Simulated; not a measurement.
Cd: band-structure calculation

System: Cd (Fm-3m, 1 atom in the cell).
Method: DFT, PBEsol, all-electron LAPW, scalar-relativistic, no spin polarisation.

Its volume is 0.68 times that of the source entry. It belongs to a series of runs on one base structure; here: volume scaled by 0.68, LAPW. Figures and captions count atoms from 1; the log counts them from 0 in places.

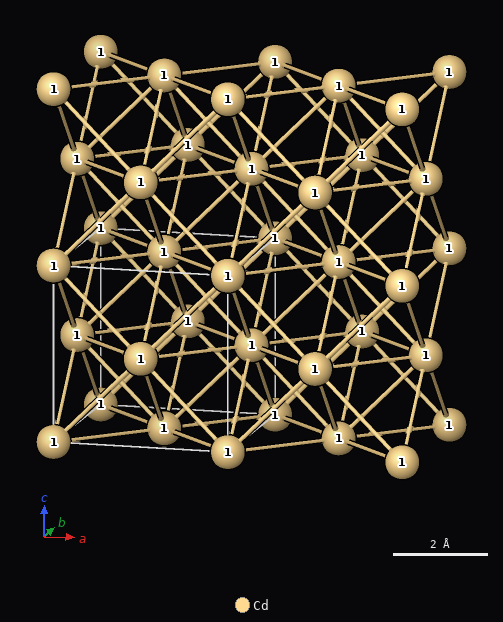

Figure 1. The input geometry (ball-and-stick view of the cell 4 times as large as that of the calculation, set on its symmetry axes, repeated 2 × 1 × 2, seen slightly off an axis; atoms are numbered from 1 in the order of the input). An atom can appear more than once, as a periodic image. Near neighbours in the periodic cell (some may lie outside the picture): Cd has 12 Cd at 2.72 Å.

### Input
```yaml
crystal:
  lattice:
    - [0.0, 1.9241508252, 1.9241508252]
    - [1.9241508252, 0.0, 1.9241508252]
    - [1.9241508252, 1.9241508252, 0.0]
  atoms:
    - { symbol: Cd, position: [0.0, 0.0, 0.0] }
kpoints:
  mp_grid: { grid: [17, 17, 17] }
  band_path:
    path:
      - [0.0, 0.0, 0.0]
      - [0.5, 0.0, 0.5]
      - [0.625, 0.25, 0.625]
      - [0.375, 0.375, 0.75]
      - [0.0, 0.0, 0.0]
      - [0.5, 0.5, 0.5]
      - [0.5, 0.25, 0.75]
      - [0.5, 0.0, 0.5]
    npoints: 8
scf:
  occupations: { method: fermi_dirac, width: 0.08 }
hamiltonian:
  xc: pbesol
  pseudopotentials: { kind: all_electron, lapw: { basis_error: 0.001 } }
output:
  forces: true
  stress: true
  eigenvalues: true
  populations: true
  dos: { projected: true, de: 0.2, e_range: [-14, 8] }
```

Command:
```bash
dft run input.yaml --threads 1 --pin off --max-ram 2048MiB --backend cpu --events-out ev --progress --plain --runs-dir out
```

### Log
```
Cd: projections on atomic orbitals take those of the free atom 1s2 2s2 2p6 3s2 3p6 3d10 4s2 4p6 4d10 5s2, of charge +0.00 (hamiltonian.pseudopotentials.projection_atoms)
LAPW: plane waves up to 8.522 Å⁻¹, error target 1.0e-3 eV per atom; small_component_spin mean_spin; Cd in spheres of 1.361 Å, 20 of its electrons in bands, Dirac shells [] (how accurate: hamiltonian.pseudopotentials.lapw.basis_error, Limitations)
Engine: dft, aarch64-unknown-linux-gnu
Pseudopotentials: kind: all_electron
Pseudopotential: Cd, LAPW, valence charge 20, lapw/all_electron/scalar/gaussian/Cd, Koelling and Harmon's equation, gaussian nucleus
Functional definition: PBEsol
  exchange = pbesol_x
  correlation = pbesol_c
Crystal: 1 atoms, lattice volume = 14.248 Å³
Basis set: ecut = 276.67568759900655 eV, 169 PW (Γ), exchange–correlation at level 2
Bands: 14, of which v1, the nominal top of the filled ones, is band 10 counted from 1 (9 counted from 0)
Symmetry: 48 space group operations
Space group: Fm-3m (ITA 225), of the structure as read, at distance tolerance 2.4e-5 Å
k-points: 165 of 4913
Non-local potential: Cd, projectors of the file, none
Initial density: superposition of atomic densities (chi_scale 0.1, normalization cell)
Initial wavefunctions: plane waves of lowest kinetic energy (no species holds an atomic orbital)
Functional: x = pbesol(κ = 0.804, μ = 0.12345679012345678), c = pbesol(β = 0.046)
iter 1 solved again at ethr=1.46e-4 eV; its pass at ethr=1.00e-1 eV (dr2=2.91e-2 eV) is discarded
SCF iter   1: F=—  HF=-152164.275161 eV  |F-HF|=—  |Δ(HF+E_count)|=         —  Δρ=2.05e-2  dr2=2.95e-2  ethr=1.46e-4  ⟨swp⟩=3.1  Hψ=16625  notcnv=0
preconditioner: auto → none  [metal: Δε(μ)=0.073 eV  Ē_g=19.627 eV  σ=0.080 eV  W_gap=0.22  n_scr=8 (ndim 8)  ℏωp=34.1 eV  f_vac=0.000  D(μ)=0.33/eV (n_scr^D=0)  sad-step TF]
SCF iter   2: F=—  HF=-152164.148953 eV  |F-HF|=—  |Δ(HF+E_count)|=   1.26e-1  Δρ=8.29e-3  dr2=6.07e-3  ethr=1.46e-4  ⟨swp⟩=2.0  Hψ=6930  notcnv=0
SCF iter   3: F=—  HF=-152164.138472 eV  |F-HF|=—  |Δ(HF+E_count)|=   1.05e-2  Δρ=5.03e-3  dr2=2.12e-3  ethr=3.03e-5  ⟨swp⟩=2.0  Hψ=6286  notcnv=0
iter 4 solved again at ethr=9.08e-7 eV; its pass at ethr=1.06e-5 eV (dr2=1.82e-4 eV) is discarded
SCF iter   4: F=—  HF=-152164.137320 eV  |F-HF|=—  |Δ(HF+E_count)|=   1.15e-3  Δρ=1.46e-3  dr2=1.82e-4  ethr=9.08e-7  ⟨swp⟩=2.0  Hψ=10923  notcnv=0
SCF iter   5: F=—  HF=-152164.137229 eV  |F-HF|=—  |Δ(HF+E_count)|=   9.08e-5  Δρ=2.06e-4  dr2=3.75e-6  ethr=9.08e-7  ⟨swp⟩=2.0  Hψ=6286  notcnv=0
SCF iter   6: F=-152164.137228 eV  HF=-152164.137228 eV  |F-HF|=2.71e-9  |Δ(HF+E_count)|=   7.60e-7  Δρ=1.38e-5  dr2=1.63e-8  ethr=1.87e-8  ⟨swp⟩=2.0  Hψ=6286  notcnv=0
SCF 1 converged in 6 iterations: F = -152164.137228 eV  dr2 = 1.63e-8
NSCF: frozen V_eff on 57 k-points
SCF converged after 6 iterations
Free energy (F): -152164.137228 eV
Harris-Foulkes:  -152164.137228 eV  (|F-HF|=2.71e-9)
Internal energy: -152164.130609 eV  (E = F + TS)
E sigma→0 (E₀):  -152164.133919 eV
Entropy (-TS):   -0.006619 eV (-6.619 meV/atom)
Fermi energy:    26.467657 eV
--- Per-component energies (eV) ---
  E_band       = -191.571304
  E_kinetic    = 159406.903425
  E_xc         = -4141.920372
  E_electrostatic = -307429.113663  (all electrons and nuclei)
  E_smearing   = -0.006619  (= −TS)
  E_closure    = 0.000000  (closes the sum)
  E_atoms      = -152163.870615  (free atoms, spherical and without spin; not in F)
  Σ components = -152164.137228   (vs F -152164.137228, Δ=0.00e0)
  Basis errors (estimates in eV, not in F): energy 1.7e-4 per atom: plane waves 1.7e-4 (1.2e-4 summed), levels above the bands 4.6e-84, relativity 2.3e-8, radial functions 2.7e-6, core shells 9.1e-7; eigenvalues (radial functions only) 1.2e-5; not estimated: angular momenta, meshes, grids; target (lapw.basis_error) 1.0e-3; muffin-tin radii Cd 1.361 Å
--- Forces (eV/Å), atoms counted from 1 ---
  atom   1  Cd    -0.00000000     0.00000000     0.00000000
  max |Σ_I F_I| component: 4.93e-32 eV/Å
--- Stress (GPa, compression-positive) ---
       66.444111      -0.000000       0.000000
       -0.000000      66.444111       0.000000
        0.000000       0.000000      66.444111
  P = ⅓ Tr σ = 66.4441 GPa (664.441 kbar)
--- Band table (eV; the first three rows and the last of 165) ---
  k-point 0: bands = ["-78.0492", "-39.0297", "-39.0297", "-39.0297", "13.3750", "15.2200", "15.2200", "15.2200", "16.3248", "16.3248", "39.5051", "43.7370", "43.7370", "43.7370"]
  k-point 1: bands = ["-78.0484", "-39.0370", "-39.0308", "-39.0308", "13.4969", "15.1974", "15.2530", "15.2530", "16.3132", "16.3132", "39.5315", "42.7796", "43.7985", "43.7985"]
  k-point 2: bands = ["-78.0459", "-39.0580", "-39.0339", "-39.0339", "13.8283", "15.1696", "15.3369", "15.3369", "16.2928", "16.2928", "39.2529", "41.1538", "43.9530", "43.9530"]
  k-point 164: bands = ["-78.0156", "-39.1804", "-39.1673", "-39.1118", "14.4232", "14.8896", "15.1882", "16.3905", "17.3903", "27.6140", "29.0659", "30.4331", "31.3113", "46.4034"]
--- Löwdin populations: 1 site ---
  site symbol       q [e]
     0     Cd     47.3988
  spilling = 0.012525 (of n_electrons = 48.000000)
```

### File populations.tsv
```
# site	symbol	l	j	q
# orbitals = lowdin
# n_electrons = 48.000000
# spilling = 0.012525
# projection_atom_Cd: 1s2 2s2 2p6 3s2 3p6 3d10 4s2 4p6 4d10 5s2
0	Cd	0_1S	-	1.999999
0	Cd	0_2S	-	1.999979
0	Cd	0_3S	-	1.999655
0	Cd	0_4S	-	1.994743
0	Cd	0_5S	-	1.454730
0	Cd	1_2P	-	6.000000
0	Cd	1_3P	-	5.999991
0	Cd	1_4P	-	5.999308
0	Cd	2_3D	-	9.999997
0	Cd	2_4D	-	9.950403
```

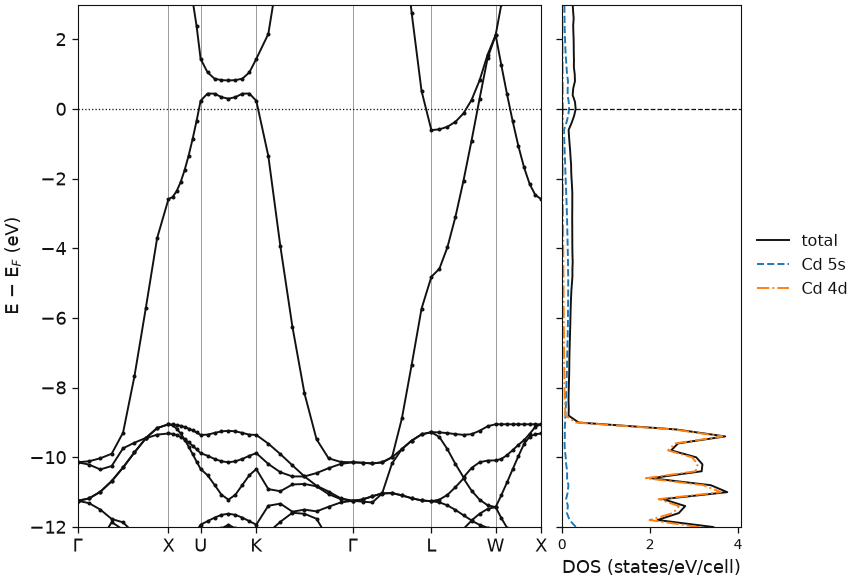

Figure 2. Band structure along Γ–X–U–K–Γ–L–W–X and density of states (projected on atomic shells), with energies from the Fermi level. Bands cross the Fermi level: a metal at this level of theory.

### Results in brief

- outcome: converged
- space group (tolerance 0.01 Å): Fm-3m (225)
- electrons in bands: 20
- free energy: −152164.1372 eV
- Fermi energy: 26.468 eV
- pressure: 66.44 GPa
- electronic character: metal
- largest force (length of the vector): under 0.001 eV/Å
- hardware: 1 thread of Arm Neoverse V1, 112 GiB of memory available, shared host
- wall time: 16 s
- peak memory: 0.33 GiB

### Remarks

The cell is under a pressure of 66 GPa at this level, so it is not at its volume of zero pressure.
